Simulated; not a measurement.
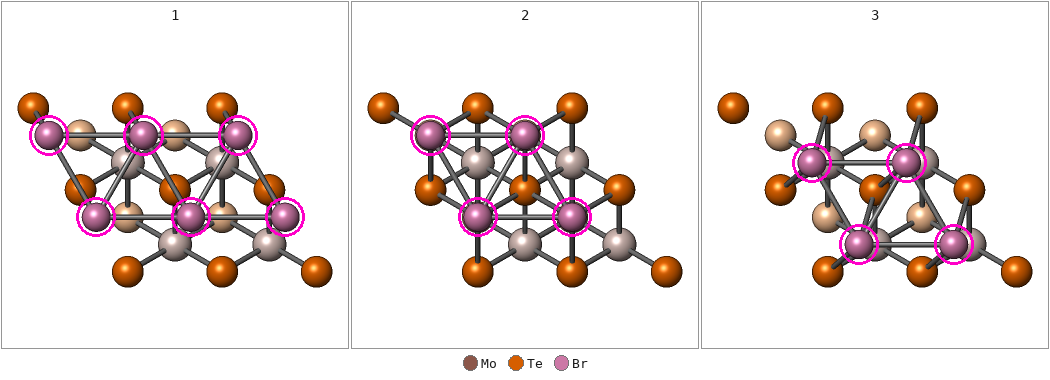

Br on a two-dimensional sheet of Te₂Mo of the 1T type (3 atoms of substrate and one adsorbate in a 1 × 1 cell). 
- Br is moved over the surface cell; relaxed at each place: the height of the adsorbate's atoms; substrate rigid; the origin of the map has the adsorbate above Te2.
- Places are given modulo a cell vector. The map is drawn in real space over the plane of the surface.
- The scan uses a 6 × 6 grid; 10 points were computed and 26 follow by symmetry.
- All energies are given in meV relative to the lowest grid point.
- With one adsorbate in each 1 × 1 cell, its nearest image is 3.4 Å away, so neighbouring adsorbates interact.
- These are results of an electronic-structure code, DFT PBE+D3(BJ), scalar-relativistic, plane waves, PAW, not measurements. Settings: cutoff 420 eV, k-mesh 9×9×1, gaussian smearing 0.1 eV, spin-polarised.

The numbered pictures are structures from this grid. Rings mark the moved atoms.

Rank them by energy, lowest first.

2, at a threefold hollow over a third-layer Te atom, (2/6, 4/6) of the cell vectors: 0 meV; 3, at (3/6, 2/6) of the cell vectors [nearest 1 Te at 3.15 Å]: 180 meV; 1, at (0/6, 4/6) of the cell vectors [nearest 1 Te at 3.19 Å]: 240 meV.

The map, with the structures marked:

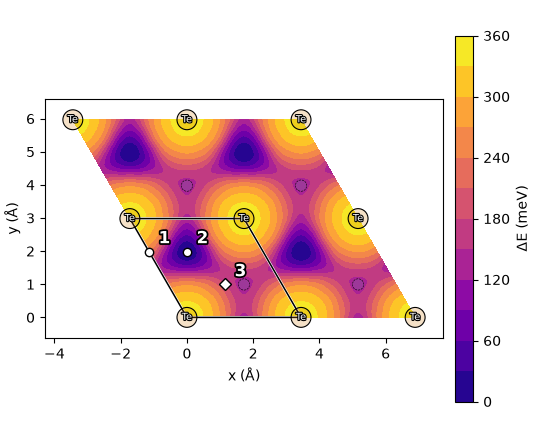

Drawn: filled contours, labelled circles for the atoms of the top layer and small ones for the second layer, the outline of one cell of the 2 × 2 shown. Between grid points the surface is interpolated.

PAW datasets: the set soft_1.

Time and hardware: the run behind this (4 atoms in its input) took 27 min on 2 threads of Arm Neoverse N1. Command: `dft run input.yaml --threads 2 --pin off --max-ram 6144MiB --backend cpu --events-out ev --progress --plain --runs-dir out`. The host was shared, so the time is rough. The program was a development build.
